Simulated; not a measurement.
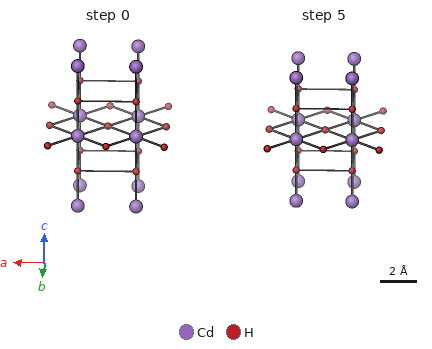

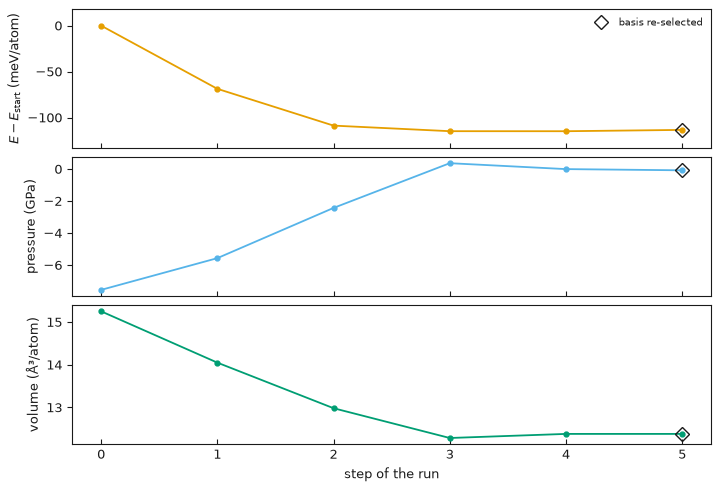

First and last geometry of a relaxation of crystalline CdH$_{2}$ (a generated structure, set up in P4/mmm) (coarse preliminary run), with the history of the run. Style: ball-and-stick. Shown: the cell of the calculation, from a free direction.

Method: DFT PBE, scalar-relativistic, plane waves, PAW.

The input:
```yaml
crystal:
  lattice:
    - [3.29550016, 0.0, 0.0]
    - [0.0, 3.29550016, 0.0]
    - [0.0, 0.0, 4.21289187]
  atoms:
    - { symbol: Cd, position: [0.0, 0.0, 0.5] }
    - { symbol: H, position: [0.5, 0.5, 0.5] }
    - { symbol: H, position: [0.0, 0.0, 0.0] }
basis:
  ecutwfc: 420
kpoints:
  mp_grid: { grid: [6, 6, 4] }
hamiltonian:
  xc: pbe
scf:
  occupations: { method: gaussian, width: 0.1 }
  lower_state_search: "off"
output:
  forces: true
  stress: true
  eigenvalues: true
relax:
  adjacent_minimum: "off"
  f_tol: 0.04
  max_steps: 70
  cell: { stress_tol: 0.4 }
```

Command:
```bash
dft run input.yaml --threads 1 --pin off --max-ram 2048MiB --backend cpu --events-out ev --progress --plain --runs-dir out
```

> What do the curves and the structures tell?

It converged. The atoms keep their places relative to the cell (all moves are under 0.005 Å). The volume changes by −18.8 %, with a = b 3.296 → 3.163 Å (−4.0 %), c 4.213 → 3.712 Å (−11.9 %). Some distances before and after: Cd1–H3 2.106 → 1.856 Å, Cd1–H2 2.330 → 2.237 Å. The space group stays P4/mmm (No. 123). The energy falls by 113 meV per atom in 4 accepted moves (5 points after the start). All forces vanish by symmetry, so only the cell relaxes. The pressure goes from −7.55 to −0.08 GPa. At 1 point the geometry stayed and the basis and grid were re-selected for the new cell (energy shift of 1.4 meV per atom at most each time). Cost: 6.3 s on 1 thread of Arm Neoverse V2, with other jobs on the host, peak memory 0.29 GiB.

Limits of the set-up: the k-point mesh may be coarse for a cell with partly filled bands.
